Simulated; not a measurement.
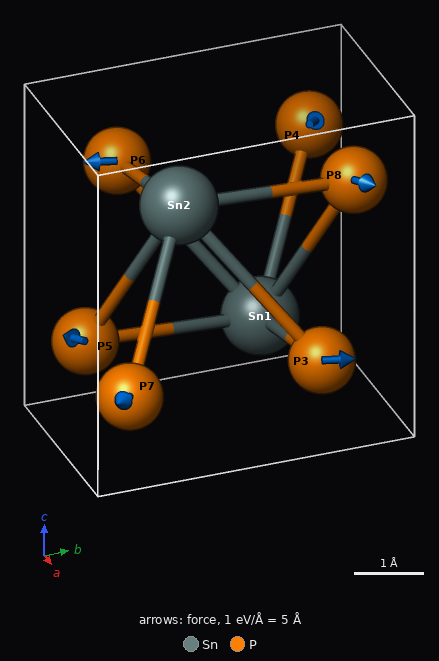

Starting geometry of a crystal of SnP3 (built on the Ni3Sn (D0_19)_194 type) with the computed forces as blue arrows. The picture is a ball-and-stick view of the cell of the calculation, seen slightly off an axis.

Case: Ni3Sn (D0_19) type (P6_3/mmc, No. 194).

Level of theory: DFT r2SCAN, scalar-relativistic, plane waves, PAW.

Input file:
```yaml
crystal:
  lattice:
    - [6.0158211971, 0.0, 0.0]
    - [-3.0079105985, 5.2098539813, 0.0]
    - [0.0, 0.0, 4.7830762057]
  atoms:
    - { symbol: Sn, position: [0.3333333333, 0.6666666667, 0.25] }
    - { symbol: Sn, position: [0.6666666667, 0.3333333333, 0.75] }
    - { symbol: P, position: [0.8689780772, 0.7379561545, 0.25] }
    - { symbol: P, position: [0.1310219228, 0.8689780772, 0.75] }
    - { symbol: P, position: [0.2620438455, 0.1310219228, 0.25] }
    - { symbol: P, position: [0.1310219228, 0.2620438455, 0.75] }
    - { symbol: P, position: [0.8689780772, 0.1310219228, 0.25] }
    - { symbol: P, position: [0.7379561545, 0.8689780772, 0.75] }
basis:
  ecutwfc: 500
kpoints:
  mp_grid: { grid: [6, 6, 8] }
hamiltonian:
  xc: r2scan
scf:
  occupations: { method: gaussian, width: 0.1 }
output:
  forces: true
  stress: true
  eigenvalues: true
  write_density: true
  write_potential: true
  elf: true
  volumetric_format: npy
relax:
  adjacent_minimum: "off"
  f_tol: 0.01
  max_steps: 80
  cell: { stress_tol: 0.05 }
```

Run as
```bash
dft run input.yaml --threads 1 --pin off --max-ram 2560MiB --backend cpu --events-out ev --progress --plain --runs-dir out
```

What follows when this structure is relaxed?

Answer. It isn't relaxed: the largest force vector, on P atoms, is 0.10 eV/Å. The atoms end up moving mostly along the starting forces (cosine between the two patterns 1.00). Over 8 accepted moves (11 points after the start) the energy falls by 0.418 eV per cell of the calculation. Largest force component: 0.1 eV/Å at the start, 0.00016 eV/Å at the end. Pressure: 1.46 GPa at the start and 0.01 GPa at the end. The line search rejected the trial steps at points 2, 7 of the run, counted from 0. The SCF was repeated once at an unchanged geometry on a basis and grid sized afresh for the cell, which shifted the energy by 2.1 meV per cell of the calculation at most. The largest moves relative to the cell, 0.034 Å, are those of P3, P4, P5, P6, P7 and P8. P6 goes along [−1 −2 0]. Sn stays in place. Cell: a = b 6.016 → 5.891 Å (−2.1 %), c 4.783 → 5.482 Å (+14.6 %). Volume +9.9 %. Among the contacts that change: Sn1–P4 3.188 → 3.452 Å, P3–P5 2.365 → 2.257 Å, Sn1–P3 3.031 → 2.972 Å. The space group stays P6_3/mmc (No. 194). The run took 4.7 min on 1 thread of Intel(R) Xeon(R) Platinum 8488C (Sapphire Rapids), on a shared host, peak memory 0.9 GiB.
